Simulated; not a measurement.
System: Na (space group P6/mmm).

How it was computed, with an electronic-structure code: plane-wave DFT, scalar-relativistic PAW made under PBE with cores redone for the functional, no dispersion; the given relaxed cell is scaled uniformly, energy at zero smearing counts from the unscaled cell, pressure at the given Fermi-Dirac smearing is positive in compression. All runs: no spin polarisation.

```json
{"setting": "smearing width", "value": "0.1 eV"}
{"setting": "k mesh", "value": "7×7×10"}
```

Settings that differ: r2SCAN: wave cutoff 500 eV; PBE: wave cutoff 420 eV; V(given) differs: r2SCAN 37.96 Å³/atom, PBE 37.32 Å³/atom.

Predict the pressure against V/V(given), with one curve for each functional. The cases: r2SCAN; PBE.

The fitted equilibrium volumes, smallest first, are PBE 37.26, r2SCAN 37.92 Å³/atom. The fitted bulk moduli, smallest first, are r2SCAN 7.51, PBE 7.59 GPa. For r2SCAN, the pressure falls from 1.21 GPa at V/V(given) 0.88 to −0.68 GPa at 1.12, and changes sign near 1.00. For PBE, the pressure falls from 1.23 GPa at V/V(given) 0.88 to −0.69 GPa at 1.12, and changes sign near 1.00.

r2SCAN:
```tsv
V/V(given)	pressure (GPa)
0.88	1.21
0.92	0.73
0.96	0.34
1.00	0.01
1.04	-0.27
1.08	-0.49
1.12	-0.68
```

PBE:
```tsv
V/V(given)	pressure (GPa)
0.88	1.23
0.92	0.74
0.96	0.34
1.00	0.01
1.04	-0.27
1.08	-0.50
1.12	-0.69
```

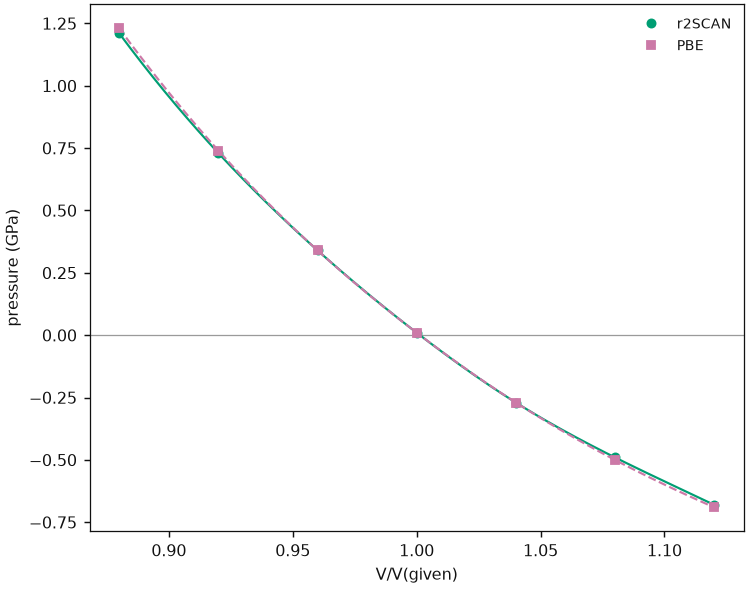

Wall times with 3 atoms in the input: PBE equation of state (7 runs), 5.2 to 6.7 s each; r2SCAN equation of state (7 runs), 14 to 23 s each. They ran on one thread of Intel Xeon Platinum 8259CL (Skylake/Cascade Lake). The times give a sense of scale, and aren't a controlled comparison. The hosts were shared, and the program was a development build.
